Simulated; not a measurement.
Ge

```
CELL_PARAMETERS angstrom
3.73606 0.00000 0.00000
0.00000 3.73606 0.00000
0.00000 0.00000 6.98034
ATOMIC_POSITIONS crystal
Ge 0.00000 0.50000 0.00000
Ge 0.50000 0.00000 0.50000
Ge 0.00000 0.00000 0.25000
Ge 0.00000 0.00000 0.75000
```

Space group P4₂/mmc; a structure generated by program, which may or may not match a known phase.

Computed with DFT PBE, scalar-relativistic, plane waves, PAW.

In a PAW calculation such maps are meaningful between the atoms, not at the nuclei.

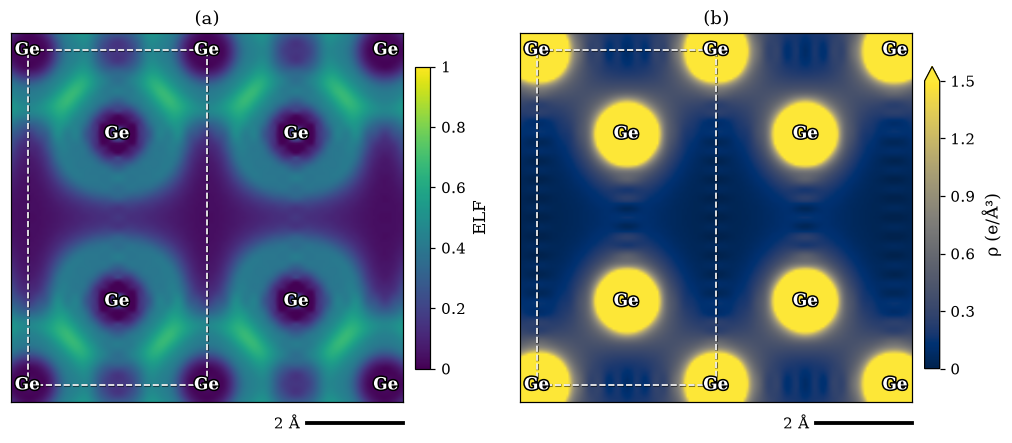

Figure 1. (a) electron localisation function; (b) valence pseudo-density on the (010) plane of the conventional cell.

What do the fields say about this system?

The section cuts through Ge sites.
Ge–Ge (2.56 Å): the density is about 0.4 e/Å³ at the midpoint; the ELF peaks at about 0.65 between the atoms.
The density dies away to nearly zero in the voids.

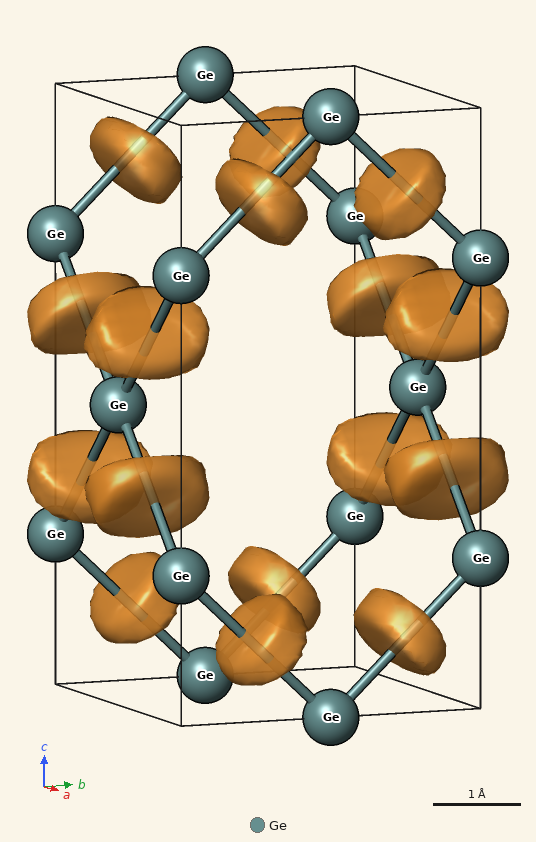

Figure 2. Isosurface of the electron localisation function at 0.55 (orange), seen slightly off an axis. Only the valence region is drawn (cores and ρ < 0.01 e/Å³ removed). Sticks mark near contacts.

Describe the localisation domains.

At this value the surface marks out eight regions between bonded Ge–Ge atoms, counted in one cell of 4 atoms. Any copies at cell faces, edges or corners count once.

Does the calculation give a band gap?

It has no gap at the Fermi level in this calculation.

The PBE cell relaxation behind this (4 atoms in its input) took 96 s of wall time on one thread of Arm Neoverse V2, with a peak memory of 0.57 GiB. Command: `dft run input.yaml --threads 1 --pin off --max-ram 2560MiB --backend cpu --events-out ev --progress --plain --runs-dir out`. The host was shared, so the time is rough. The program was a development build.
